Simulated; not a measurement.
# Rb2PtC2: what the fields show

```xyz
5
Lattice="5.1553 0.0000 0.0000 -2.5777 4.4646 0.0000 0.0000 0.0000 5.1928" Properties=species:S:1:pos:R:3 pbc="T T T"
Rb    0.0000    2.9764    4.0671
Rb    2.5777    1.4882    1.1258
Pt    0.0000    0.0000    2.5964
C     0.0000    0.0000    4.5599
C     0.0000    0.0000    0.6330
```

Space group P-3m1; a generated structure, not necessarily the stable one; changed on purpose from its base cell (volume × 0.88, shape and atoms relaxed); computed pressure about 4 GPa in this cell.

The calculation used DFT PBE, scalar-relativistic, plane waves, PAW.

The density is the valence pseudo-density of a PAW calculation; it isn't the true density close to the nuclei.

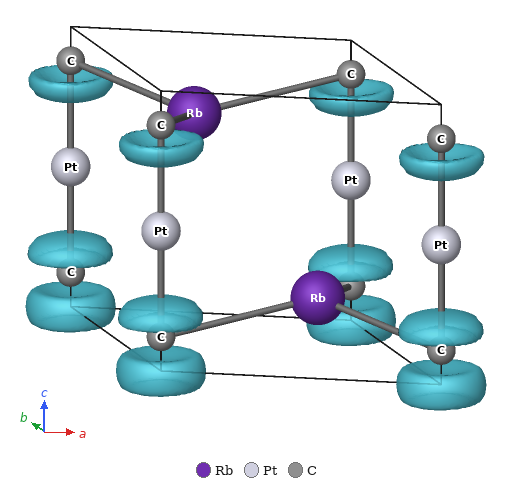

Figure 1. Isosurface of the electron localisation function at 0.75 (cyan), seen slightly off an axis. Core shells and regions of very low density are left out. Sticks mark near contacts.

Where are the electrons localised?

Answer. The ELF exceeds this value in one region between bonded C–C atoms (shared pairs) and two lobes of the valence shell of C pointing towards Pt (polar bonds), counted in one cell of 5 atoms. Regions shared between cells count once.


C–C (1.27 Å): the ELF peaks at about 0.90 between the atoms. Pt–C (1.96 Å): the ELF peaks at about 0.90 in the valence shell of C, 0.6 Å from its nucleus, and is about 0.30 at the midpoint.

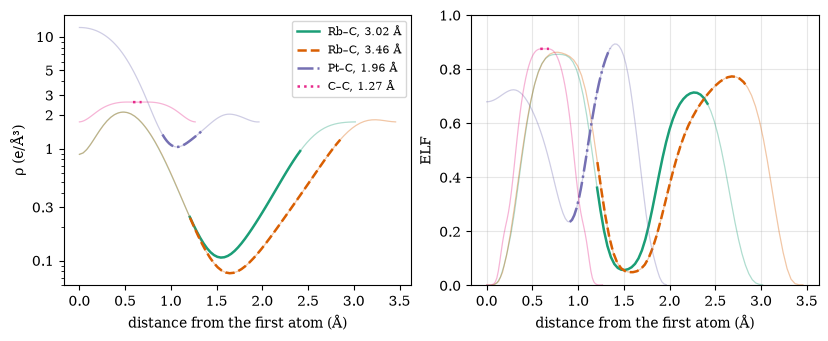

Figure 2. Valence electron density and ELF along straight lines between neighbouring atoms. Thin, pale parts lie inside the atomic spheres.

Compare the contacts.

Answer. Rb–C (3.02 Å): the density is about 0.11 e/Å³ at the midpoint; the ELF is about 0.05 at the midpoint (no shared electron pair shows on this line).
Rb–C (3.46 Å): the density is about 0.08 e/Å³ at the midpoint; the ELF is about 0.10 at the midpoint; no localised pair shows between them.
Pt–C (1.96 Å): the density is about 1.1 e/Å³ at the midpoint; the ELF peaks at about 0.90 in the valence shell of C, 0.6 Å from its nucleus, and is about 0.30 at the midpoint.
C–C (1.27 Å): ρ at the midpoint is about 2.6 e/Å³; the ELF peaks at about 0.90 between the atoms.

Does the calculation make it a metal, or give it a gap?

Answer. It is gapped, with a Kohn–Sham gap of 1.2 eV on the k-point mesh, an upper bound to the gap of this method.

The PBE fixed-volume relaxation behind this (5 atoms in its input) took 32 s (wall time) on one thread of Arm Neoverse V1, with a peak memory of 0.42 GiB. The command was `dft run input.yaml --threads 1 --pin off --max-ram 2560MiB --backend cpu --events-out ev --progress --plain --runs-dir out`. The host was shared, so the time is rough. The program was a development build.
